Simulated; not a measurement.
YSb

Input

```
crystal:
  lattice:
    - [4.3867147133, 0.0, 0.0]
    - [-2.1933573566, 3.7990063809, 0.0]
    - [0.0, 0.0, 14.3326011871]
  atoms:
    - { symbol: "Y", position: [0.0, 0.0, 0.0] }
    - { symbol: Sb, position: [0.6666666667, 0.3333333333, 0.125] }
    - { symbol: "Y", position: [0.3333333333, 0.6666666667, 0.25] }
    - { symbol: Sb, position: [0.6666666667, 0.3333333333, 0.375] }
    - { symbol: "Y", position: [0.0, 0.0, 0.5] }
    - { symbol: Sb, position: [0.3333333333, 0.6666666667, 0.625] }
    - { symbol: "Y", position: [0.6666666667, 0.3333333333, 0.75] }
    - { symbol: Sb, position: [0.3333333333, 0.6666666667, 0.875] }
basis:
  ecutwfc: 420
kpoints:
  mp_grid: { grid: [12, 12, 3] }
hamiltonian:
  xc: pbe
scf:
  occupations: { method: gaussian, width: 0.1 }
output:
  forces: true
  stress: true
  eigenvalues: true
  populations: true
  write_density: true
  write_potential: true
  elf: true
  volumetric_format: npy
relax:
  adjacent_minimum: "off"
  f_tol: 0.01
  max_steps: 45
  cell: { stress_tol: 0.05 }
```

Run with:

```sh
dft run input.yaml --threads 1 --pin off --max-ram 2560MiB --backend cpu --events-out ev --progress --plain --runs-dir out
```

Below, planes, directions and counts refer to the conventional cell (a = 4.37 Å, b = 4.37 Å, c = 14.48 Å, α = 90.00°, β = 90.00°, γ = 120.00°).

The fields are those of the relaxed geometry.

Space group P6₃/mmc; a generated structure, not necessarily the stable one.

Level of theory: DFT PBE, scalar-relativistic, plane waves, PAW.

Core electrons are frozen (PAW), and the valence fields are smoothed inside the atomic spheres.

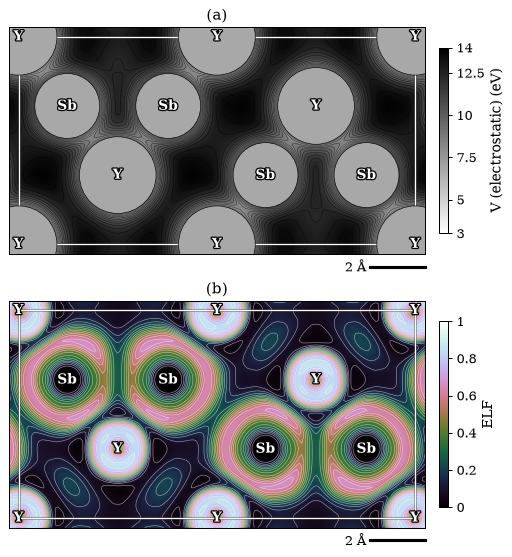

Figure 1. (a) electrostatic potential (local pseudopotential plus Hartree) felt by an electron; (b) electron localisation function on the (110) plane of the conventional cell. Grey discs cover the atomic cores in the potential map.

Read the bonding off the picture.

The plane passes through Y and Sb nuclei. Y–Sb (3.09 Å): the ELF peaks at about 0.60 in the valence shell of Sb, 1.3 Å from its nucleus, and drops to about 0.20 between the two atoms. The features right at Y lie inside the PAW spheres, where the map follows smoothed inner orbitals and isn't to be read closely. Outside the cores the potential energy rises away from the atoms and is highest about 2.6 Å from the nearest atoms; its zero is arbitrary.

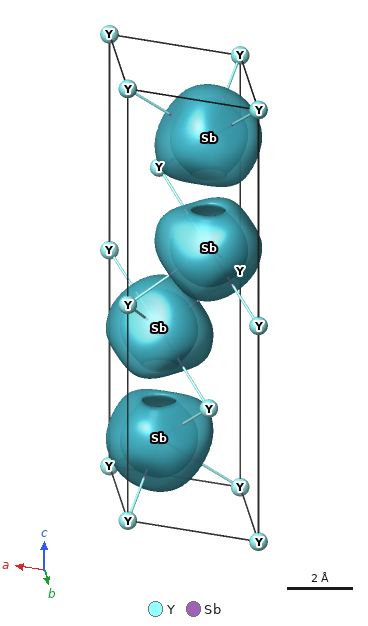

Figure 2. Isosurface of the ELF at 0.55 (cyan), seen at an oblique angle. Only the valence region is drawn (cores and ρ < 0.01 e/Å³ removed). Sticks mark near contacts.

Where are the electrons localised?

The surface consists of four regions wrapped around Sb (the valence shell of each), counted in one cell of 8 atoms. Any copies at cell faces, edges or corners count once.

Metal or insulator at this level of theory?

It has no gap at the Fermi level in this calculation.

Time and hardware: the PBE cell relaxation behind this (8 atoms in its input) needed 3 min of wall time on one thread of Arm Neoverse V1, with a peak memory of 0.72 GiB. The host was shared, so the time is rough. The program was a development build.
